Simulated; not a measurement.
Geometry relaxation, with input and output: Tl

System: Tl (2 atoms in the cell).
Method: DFT, PBE, PAW with the program's default frozen-core files, scalar-relativistic, no spin polarisation.

Its volume is 0.50 times that of the source entry. It belongs to a series of runs on one base structure; here: shape and atoms relaxed at 0.5 of the volume.

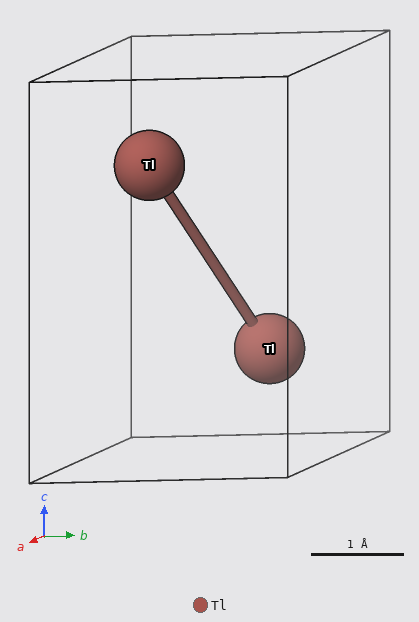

*The input geometry (ball-and-stick view of the cell of the calculation, seen slightly off an axis). An atom can appear more than once, as a periodic image.*

## Key numbers

```tsv
quantity	value
outcome	converged
space group (tolerance 0.01 Å)	P6₃/mmc (194)
electrons treated	26
free energy	−22882.6058 eV
Fermi energy	22.922 eV
pressure	121.21 GPa
final volume	31.48 Å³
largest force (length of the vector) at the end	under 0.001 eV/Å
final cell	a = 2.808 Å, b = 2.808 Å, c = 4.609 Å, α = 90.00°, β = 90.00°, γ = 120.00°
hardware	1 thread of Intel Xeon (Sapphire Rapids), 64 GiB of memory available, shared host
wall time	6.9 s
peak memory	0.41 GiB
```

## Remarks

Spin–orbit coupling is left out, which matters for Tl. The cell is under a pressure of 121 GPa at this level, so it is not at its volume of zero pressure.

## The input
```yaml
crystal:
  lattice:
    - [2.8492837211, 0.0, 0.0]
    - [-1.4246418606, 2.4675520851, 0.0]
    - [0.0, 0.0, 4.4774778346]
  atoms:
    - { symbol: Tl, position: [0.3333333333, 0.6666666667, 0.25] }
    - { symbol: Tl, position: [0.6666666667, 0.3333333333, 0.75] }
kpoints:
  mp_grid: { grid: [14, 14, 8] }
scf:
  occupations: { method: fermi_dirac, width: 0.1 }
hamiltonian:
  xc: pbe
  pseudopotentials: { kind: paw }
output:
  forces: true
  stress: true
relax:
  f_tol: 0.005
  max_steps: 30
  cell: { stress_tol: 0.53, fix: [volume] }
```

Launch command:
```bash
dft run input.yaml --threads 1 --pin off --max-ram 2048MiB --backend cpu --events-out ev --progress --plain --runs-dir out
```

## The program's output
```
Engine: dft, x86_64-unknown-linux-gnu
Pseudopotentials: kind: paw
Pseudopotential: Tl, paw, valence charge 13, recommended cutoff 420 eV (normal), Tl.paw
Functional definition: PBE
  parameter kappa = 0.804
  parameter beta = 0.06672455060314922
  exchange = pbe_x(kappa = kappa, mu = beta*pi^2/3)
  correlation = pbe_c(beta = beta)
Crystal: 2 atoms, lattice volume = 31.480 Å³
Basis set: ecut = 420 eV, 615 PW (Γ), exchange–correlation on 40×40×60 points (8 copies of the dense FFT grid, shifted against one another)
Bands: 17, of which v1, the nominal top of the filled ones, is band 13 counted from 1 (12 counted from 0)
Symmetry: 24 space group operations
Space group: P63/mmc (ITA 194), of the structure as read, at distance tolerance 3.2e-5 Å
k-points: 120 of 1568
Non-local potential: Tl, projectors of the file, l = 0: 2, l = 1: 2, l = 2: 2, l = 3: 1
PAW form: soft (Blöchl's): semilocal exchange-correlation on the pseudo side does not see the compensation charge
PAW one-centre angular grid: Tl, 590 points (default); XC on 64 Gauss nodes
Initial density: superposition of atomic densities (neutral atoms: chi_scale 0, normalization atom), corrected by the library's trained network
Initial wavefunctions: pseudopotential atomic-orbital guess
Functional: x = pbe(κ = 0.804, μ = 0.2195149727645171), c = pbe(β = 0.06672455060314922)
SCF iter   1: F=—  HF=-22882.579897 eV  |F-HF|=—  |Δ(HF+E_count)|=         —  Δρ=4.35e-3  dr2=5.74e-3  ethr=1.77e-3  ⟨swp⟩=5.6  Hψ=10831  notcnv=0
preconditioner: auto → none  [metal: Δε(μ)=0.014 eV  Ē_g=17.566 eV  σ=0.100 eV  W_gap=0.04  n_scr=8 (ndim 8)  ℏωp=33.7 eV  f_vac=0.000  D(μ)=0.54/eV (n_scr^D=2)  sad-step TF]
SCF iter   2: F=—  HF=-22882.578746 eV  |F-HF|=—  |Δ(HF+E_count)|=   1.15e-3  Δρ=2.42e-3  dr2=1.57e-3  ethr=2.21e-5  ⟨swp⟩=2.6  Hψ=4404  notcnv=0
SCF iter   3: F=—  HF=-22882.578698 eV  |F-HF|=—  |Δ(HF+E_count)|=   4.77e-5  Δρ=4.48e-4  dr2=4.65e-5  ethr=6.05e-6  ⟨swp⟩=2.8  Hψ=3660  notcnv=0
SCF iter   4: F=—  HF=-22882.578697 eV  |F-HF|=—  |Δ(HF+E_count)|=   1.37e-6  Δρ=2.69e-5  dr2=1.21e-7  ethr=1.79e-7  ⟨swp⟩=2.7  Hψ=3690  notcnv=0
iter 5 did not close the SCF: its close was put off for the readings that it lacked (scf_convergence_deferred on its scf_iter line)
SCF iter   5: F=-22882.578697 eV  HF=-22882.578697 eV  |F-HF|=2.10e-9  |Δ(HF+E_count)|=   9.79e-9  Δρ=4.31e-6  dr2=2.51e-9  ethr=4.67e-10  ⟨swp⟩=2.0  Hψ=3603  notcnv=0
SCF iter   6: F=-22882.578697 eV  HF=-22882.578697 eV  |F-HF|=1.46e-11  |Δ(HF+E_count)|=   2.66e-9  Δρ=2.56e-7  dr2=2.14e-11  ethr=9.66e-12  ⟨swp⟩=1.0  Hψ=6126  notcnv=0
SCF 1 converged in 6 iterations: F = -22882.578697 eV  dr2 = 2.14e-11
  greatest PAW one-centre occupation: 0.961 electrons in one spin orbital (limit 2), on the Tl atom at site 1 (counted from 0), in its partial waves of l = 2
relax step   1: F+E_penalty+E_count = -22882.57869673 eV  Δ(F+E_penalty+E_count) = +0.000e0 eV  max|allowed force component| = 5.551e-17 eV/Å  Δτ_max = 0.0000 Å  P = +121.431 GPa  Ω = 31.480 Å³  fix = [volume]  reactions: volume +121.431 GPa  (6 SCF iters, dr2 threshold 1.00e-7 eV, accepted)
Basis set: ecut = 420 eV, 627 PW (Γ), exchange–correlation on 40×40×60 points (8 copies of the dense FFT grid, shifted against one another)
Initial density: handed on by an earlier stage of this run
Initial wavefunctions: those handed on with the density
iter 1 solved again at ethr=3.28e-6 eV; its pass at ethr=3.10e-3 eV (dr2=8.53e-4 eV) is discarded
SCF iter   1: F=—  HF=-22882.602763 eV  |F-HF|=—  |Δ(HF+E_count)|=         —  Δρ=2.37e-3  dr2=8.76e-4  ethr=3.28e-6  ⟨swp⟩=2.0  Hψ=14978  notcnv=0
preconditioner: auto → none  [metal: Δε(μ)=0.095 eV  Ē_g=17.546 eV  σ=0.100 eV  W_gap=0.23  n_scr=8 (ndim 8)  ℏωp=33.7 eV  f_vac=0.000  D(μ)=0.59/eV (n_scr^D=2)]
SCF iter   2: F=—  HF=-22882.602896 eV  |F-HF|=—  |Δ(HF+E_count)|=   1.32e-4  Δρ=1.20e-3  dr2=2.04e-4  ethr=3.28e-6  ⟨swp⟩=1.0  Hψ=2040  notcnv=0
SCF iter   3: F=—  HF=-22882.602960 eV  |F-HF|=—  |Δ(HF+E_count)|=   6.44e-5  Δρ=7.22e-5  dr2=8.20e-7  ethr=7.83e-7  ⟨swp⟩=1.2  Hψ=2365  notcnv=0
SCF iter   4: F=—  HF=-22882.602960 eV  |F-HF|=—  |Δ(HF+E_count)|=   7.33e-8  Δρ=1.91e-5  dr2=7.07e-8  ethr=7.69e-10  ⟨swp⟩=4.8  Hψ=7652  notcnv=0
SCF iter   5: F=-22882.602960 eV  HF=-22882.602960 eV  |F-HF|=3.71e-10  |Δ(HF+E_count)|=   1.66e-8  Δρ=3.64e-6  dr2=1.70e-9  ethr=2.72e-10  ⟨swp⟩=2.5  Hψ=6906  notcnv=0
SCF 2 converged in 5 iterations: F = -22882.602960 eV  dr2 = 1.70e-9
relax step   2: F+E_penalty+E_count = -22882.60296000 eV  Δ(F+E_penalty+E_count) = -2.426e-2 eV  max|allowed force component| = 4.626e-17 eV/Å  Δτ_max = 0.0000 Å  P = +121.298 GPa  Ω = 31.480 Å³  energy of the carried Pulay correction = -5.320e-5 eV  fix = [volume]  reactions: volume +121.298 GPa  (5 SCF iters, dr2 threshold 2.00e-7 eV, accepted)
iter 1 solved again at ethr=2.91e-7 eV; its pass at ethr=3.10e-3 eV (dr2=7.58e-5 eV) is discarded
SCF iter   1: F=—  HF=-22882.605658 eV  |F-HF|=—  |Δ(HF+E_count)|=         —  Δρ=6.14e-4  dr2=5.90e-5  ethr=2.91e-7  ⟨swp⟩=2.8  Hψ=14154  notcnv=0
preconditioner: auto → none  [metal: Δε(μ)=0.034 eV  Ē_g=17.542 eV  σ=0.100 eV  W_gap=0.08  n_scr=8 (ndim 8)  ℏωp=33.7 eV  f_vac=0.000  D(μ)=0.66/eV (n_scr^D=2)]
SCF iter   2: F=—  HF=-22882.605662 eV  |F-HF|=—  |Δ(HF+E_count)|=   4.73e-6  Δρ=3.11e-4  dr2=1.37e-5  ethr=2.27e-7  ⟨swp⟩=1.0  Hψ=2040  notcnv=0
SCF iter   3: F=-22882.605667 eV  HF=-22882.605667 eV  |F-HF|=1.22e-8  |Δ(HF+E_count)|=   4.58e-6  Δρ=1.73e-5  dr2=2.85e-8  ethr=7.69e-10  ⟨swp⟩=3.1  Hψ=8972  notcnv=0
SCF 3 converged in 3 iterations: F = -22882.605667 eV  dr2 = 2.85e-8
relax step   3: F+E_penalty+E_count = -22882.60566684 eV  Δ(F+E_penalty+E_count) = -2.707e-3 eV  max|allowed force component| = 1.203e-16 eV/Å  Δτ_max = 0.0000 Å  P = +121.217 GPa  Ω = 31.480 Å³  energy of the carried Pulay correction = -3.875e-5 eV  fix = [volume]  reactions: volume +121.217 GPa  (3 SCF iters, dr2 threshold 2.00e-7 eV, accepted)
Basis set: ecut = 420 eV, 615 PW (Γ), exchange–correlation on 40×40×64 points (8 copies of the dense FFT grid, shifted against one another)
Initial wavefunctions: pseudopotential atomic-orbital guess (no wavefunctions were taken with the density)
iter 1 solved again at ethr=7.21e-9 eV; its pass at ethr=3.10e-3 eV (dr2=1.88e-6 eV) is discarded
SCF iter   1: F=—  HF=-22882.605752 eV  |F-HF|=—  |Δ(HF+E_count)|=         —  Δρ=7.68e-5  dr2=2.43e-7  ethr=7.21e-9  ⟨swp⟩=4.3  Hψ=17616  notcnv=0
preconditioner: auto → none  [metal: Δε(μ)=0.033 eV  Ē_g=17.542 eV  σ=0.100 eV  W_gap=0.08  n_scr=8 (ndim 8)  ℏωp=33.7 eV  f_vac=0.000  D(μ)=0.66/eV (n_scr^D=2)]
SCF iter   2: F=—  HF=-22882.605754 eV  |F-HF|=—  |Δ(HF+E_count)|=   1.82e-6  Δρ=3.88e-5  dr2=5.80e-8  ethr=9.36e-10  ⟨swp⟩=2.5  Hψ=3568  notcnv=0
SCF iter   3: F=-22882.605754 eV  HF=-22882.605754 eV  |F-HF|=8.00e-11  |Δ(HF+E_count)|=   3.12e-7  Δρ=3.45e-6  dr2=1.81e-9  ethr=8.64e-12  ⟨swp⟩=3.0  Hψ=9141  notcnv=0
SCF 4 converged in 3 iterations: F = -22882.605754 eV  dr2 = 1.81e-9
relax step   4: F+E_penalty+E_count = -22882.60575429 eV  Δ(F+E_penalty+E_count) = -8.746e-5 eV  max|allowed force component| = 1.203e-16 eV/Å  Δτ_max = 0.0000 Å  P = +121.208 GPa  Ω = 31.480 Å³  fix = [volume]  reactions: volume +121.208 GPa  stress off target by 3.39e-1 GPa on what of the cell is left free  SCF on the basis re-selected at this cell (its energy is not comparable with the rows above)  (3 SCF iters)
```

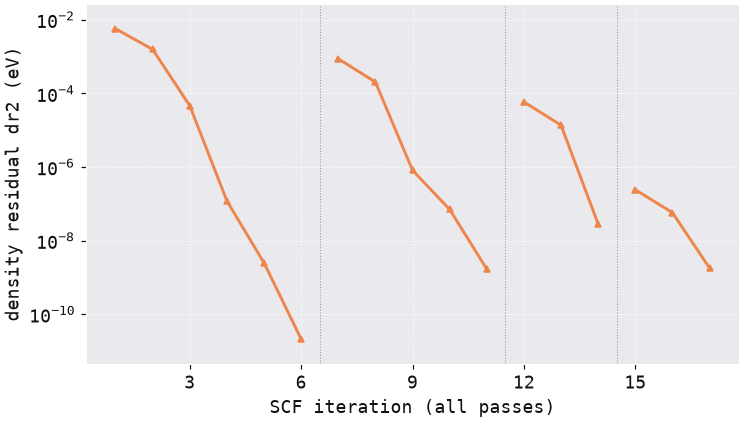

*Convergence of the self-consistent field: density residual dr2 against the SCF iteration. The dotted lines part the SCF passes of the relaxation: geometry steps, rejected trials and re-solves on a re-selected basis.*

The passes take 6, 5, 3 and 3 iterations.

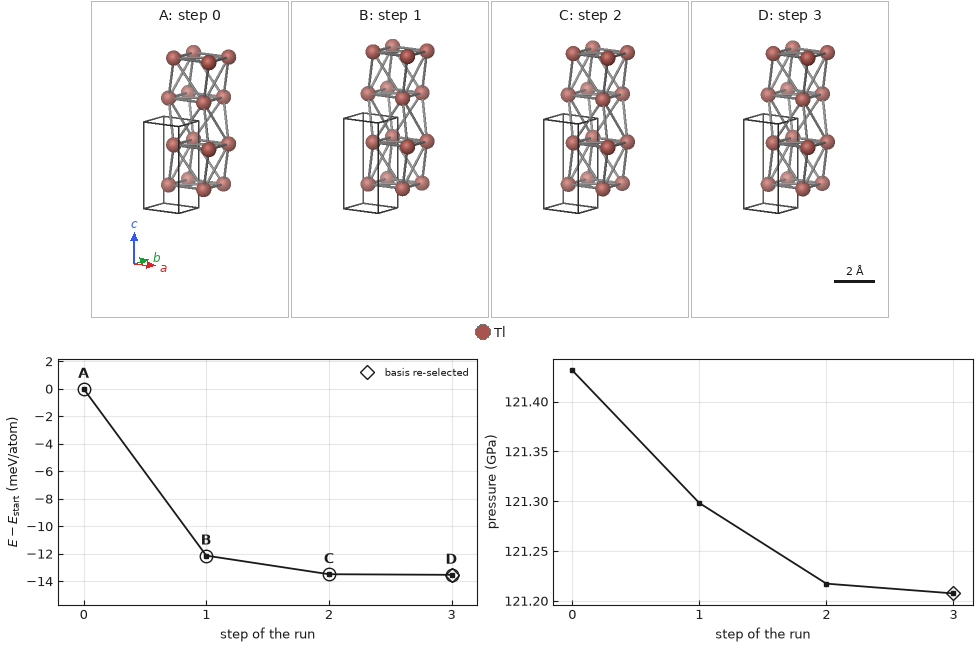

*Frames of the relaxation (ball-and-stick view of the cell of the calculation, repeated 2 × 2 × 2, seen slightly off an axis) above the curves, on which the letters mark them (the first geometry is step 0 here and step 1 in the log).*

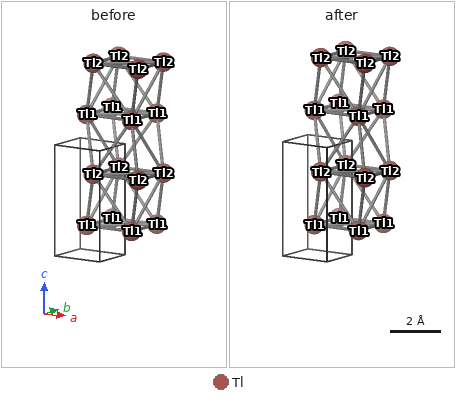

*Before (left) and after (right) the relaxation, at one scale (ball-and-stick view of the cell of the calculation, repeated 2 × 2 × 2, seen slightly off an axis).*

Over 2 geometry steps the energy falls by 13.5 meV per atom. All forces vanish by symmetry, so only the cell relaxes. The pressure goes from 121.43 to 121.21 GPa. The atoms keep their places relative to the cell (all moves are under 0.005 Å). The drawn cell changes at constant volume: a = b 2.849 → 2.808 Å (−1.4 %), c 4.477 → 4.609 Å (+2.9 %). Distances before and after: Tl1–Tl1 2.849 → 2.808 Å, Tl1–Tl2 2.778 → 2.818 Å. The space group stays P6_3/mmc (No. 194). A last SCF at the same geometry on a re-selected plane-wave basis shifts the energy by next to nothing (0.0 meV per atom). (Atoms are counted from 1 in the order of the input.)

```
basis re-selected at this cell: Δ(F+E_penalty+E_count) = -8.746e-5 eV, ΔP = -0.010 GPa vs the last step (what re-selecting the basis moved, of the pressure what is left beyond the Pulay correction that the steps carried, after the strain that the cell walked since its last selection, with what the two solves' SCF thresholds leave and, on support functions, any second-order correction that the steps lacked; it is no measure of the basis error at this ecutwfc). The dense FFT grid was sized anew with the basis: this SCF ran on 20×20×32 points, the steps before it on 20×20×30, so part of this shift can come from that change (see relax.cell in the input reference). This SCF's stress stands 3.39e-1 GPa from its target on what of the cell is left free (relax.cell.stress_tol is 5.30e-1 GPa) and its largest allowed force component is 1.20e-16 eV/Å (relax.f_tol is 5.00e-3 eV/Å): within both
SCF converged after 3 iterations
Free energy (F): -22882.605754 eV
Harris-Foulkes:  -22882.605754 eV  (|F-HF|=8.00e-11)
Internal energy: -22882.584560 eV  (E = F + TS)
E sigma→0 (E₀):  -22882.595157 eV
Entropy (-TS):   -0.021195 eV (-10.597 meV/atom)
Fermi energy:    22.922493 eV
--- Per-component energies (eV) ---
  E_band       = 286.130145
  E_kinetic    = 694.394664
  E_local      = -1015.422020  (includes V_loc(G=0)·N_el)
  E_nonlocal   = 637.622532
  E_hartree    = 408.691000
  E_xc         = -473.253694
  E_vxc        = -300.298278  (∫ρ·V_xc dr)
  E_paw        = -20330.096829  (= ΣΔE_a)
  E_vpaw       = -547.550422  (= ΣTr[D̂ρ^β])
  E_aug_tail   = 0.000070  (compensation charges beyond the density's cutoff)
  E_ewald      = -2804.520282
  E_smearing   = -0.021195  (= −TS)
  E_closure    = 0.000000  (closes the sum)
  Σ components = -22882.605754   (vs F -22882.605754, Δ=0.00e0)
--- Forces (eV/Å), atoms counted from 1 ---
  atom   1  Tl    -0.00000000    -0.00000000     0.00000000
  atom   2  Tl     0.00000000     0.00000000     0.00000000
  max |Σ_I F_I| component: 1.85e-17 eV/Å
--- Stress (GPa, compression-positive) ---
      121.038288       0.000000       0.000000
        0.000000     121.038288       0.000000
        0.000000       0.000000     121.546065
  P = ⅓ Tr σ = 121.2075 GPa (1212.075 kbar)
--- Relaxed structure (3 steps of the walk, 3 accepted, 1 SCFs on fresh bases) ---
  F+E_penalty+E_count = -22882.60575429 eV   max|allowed force component| = 1.203e-16 eV/Å   (the final SCF, on the basis selected at the relaxed cell)
  cell:  # Å, volume = 31.4801 Å³
    - [2.8084401653753783, 2.845363627616379e-11, 0.0]
    - [-1.404220082712331, 2.4321805282094204, 0.0]
    - [0.0, 0.0, 4.608658064002176]
  atoms:
    - { symbol: Tl, position: [0.3333333333333333, 0.6666666666666666, 0.24999999999999997] }
    - { symbol: Tl, position: [0.6666666666666666, 0.33333333333333326, 0.75] }
```

## Trajectory as extended XYZ (Å, eV, eV/Å), 4 frames, from step=1 to step=4
```
2
Lattice="2.8493 0.0000 0.0000 -1.4246 2.4676 0.0000 0.0000 0.0000 4.4775" Properties=species:S:1:pos:R:3:forces:R:3 step=1 energy=-22882.57870 pressure_GPa=121.43
Tl    0.0000    1.6450    1.1194    0.0000   0.0000   0.0000
Tl    1.4246    0.8225    3.3581    0.0000   0.0000   0.0000
2
Lattice="2.7937 0.0000 0.0000 -1.3968 2.4194 0.0000 0.0000 0.0000 4.6575" Properties=species:S:1:pos:R:3:forces:R:3 step=2 energy=-22882.60296 pressure_GPa=121.30
Tl    0.0000    1.6129    1.1644    0.0000   0.0000   0.0000
Tl    1.3968    0.8065    3.4932    0.0000   0.0000   0.0000
2
Lattice="2.8084 0.0000 0.0000 -1.4042 2.4322 0.0000 0.0000 0.0000 4.6087" Properties=species:S:1:pos:R:3:forces:R:3 step=3 energy=-22882.60567 pressure_GPa=121.22
Tl    0.0000    1.6215    1.1522    0.0000   0.0000   0.0000
Tl    1.4042    0.8107    3.4565    0.0000   0.0000   0.0000
2
Lattice="2.8084 0.0000 0.0000 -1.4042 2.4322 0.0000 0.0000 0.0000 4.6087" Properties=species:S:1:pos:R:3:forces:R:3 step=4 energy=-22882.60575 pressure_GPa=121.21
Tl    0.0000    1.6215    1.1522    0.0000   0.0000   0.0000
Tl    1.4042    0.8107    3.4565    0.0000   0.0000   0.0000
```
